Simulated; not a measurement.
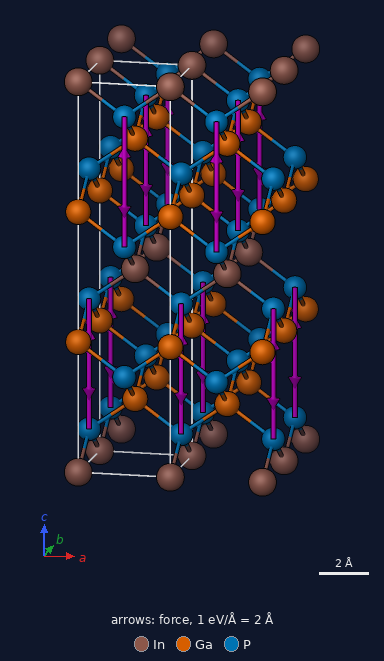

Starting geometry of solid InGa$_{2}$P$_{3}$ (a generated structure, set up in I-4m2) (coarse preliminary run) with the computed forces as purple arrows. A ball-and-stick model of the conventional cell (2 times the calculation's cell), repeated 2 × 2 × 1 with one cell outlined, seen slightly off an axis. Lengths and directions refer to the drawn axes.

All numbers below come from DFT PBE, scalar-relativistic, plane waves, PAW. Settings: plane-wave cutoff 420 eV; k-point mesh 6 × 6 × 6; occupations gaussian; smearing width 0.1 eV; no spin polarisation; cell and atoms relaxed; force threshold 0.04 eV/Å; at most 70 steps.

**Is this structure relaxed? If not, where do the atoms go?**

It isn't relaxed: the largest force vector, on P atoms, is 2.14 eV/Å. The atoms end up moving mostly along the starting forces (cosine between the two patterns 0.93). The largest moves relative to the cell, 0.16 Å, are those of P atoms. Largest moves by element: P 0.16 Å, Ga 0.07 Å. In stays in place. The drawn cell changes as follows: a = b 3.867 → 3.993 Å (+3.3 %), c 16.408 → 17.023 Å (+3.8 %); the volume changes by +10.6 %. Some distances before and after: In–P 2.368 → 2.546 Å, Ga–P 2.368 → 2.408 Å. Bond angles that change, for instance: In–P–In 109.5° → 103.3°, P–In–P 109.5° → 103.3°, P–Ga–P 109.5° → 112.6°. The space group stays I-4m2 (No. 119). Over 2 accepted moves (3 points after the start) the energy falls by 114 meV per atom. Largest force component: 2.1 eV/Å at the start, 0.027 eV/Å at the end. The pressure goes from 10.23 to 0.04 GPa. The SCF was repeated once at an unchanged geometry on a basis and grid sized afresh for the cell, which shifted the energy by 0.7 meV per atom at most.

The PBE cell relaxation behind this (6 atoms in its input) took 69 s of wall time on one thread of Intel Xeon at 2.7 GHz, with a peak memory of 0.45 GiB. Command: `dft run input.yaml --threads 1 --pin off --max-ram 2560MiB --backend cpu --events-out ev --progress --plain --runs-dir out`. The host was shared, so the time is rough. The program was a development build.
